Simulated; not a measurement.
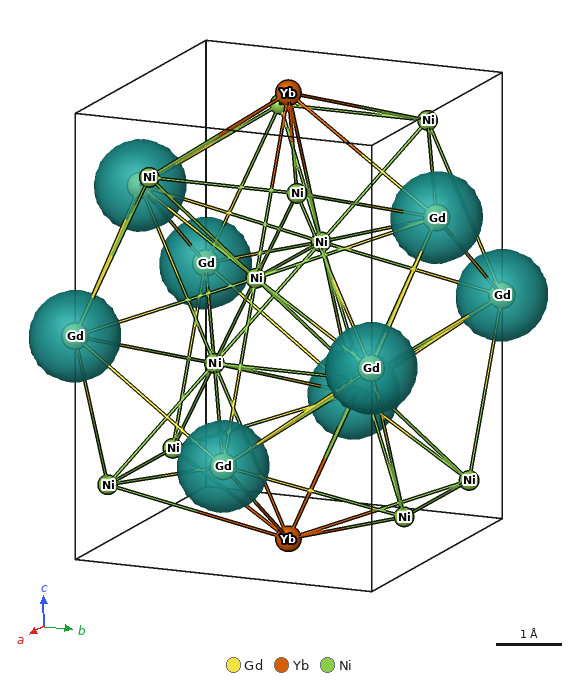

YbGd3Ni8. Isosurface of the magnetisation density (up minus down) at +1 e/Å³ (teal), seen slightly off an axis. Sticks mark near contacts.

Built by placing these elements on a known structure type; no Hubbard U on the f states and no spin–orbit coupling; spin-polarised.

Method: DFT PBEsol, scalar-relativistic, plane waves, PAW.

The density is the valence pseudo-density of a PAW calculation; it isn't the true density close to the nuclei.

Where is the spin, and how is it ordered?

Answer. The spin density sits on Gd: +6.9 μB (×3) in one cell of 12 atoms: parallel moments (a ferromagnetic arrangement) in this solution. The cell of the calculation (12 atoms) carries 20.9 μB of net spin moment.

Time and hardware: the PBEsol cell relaxation behind this (12 atoms in its input) took 5.7 min of wall time on 8 threads of Arm Neoverse V2, with a peak memory of 2.2 GiB. The host was shared with other jobs. The program was a development build.
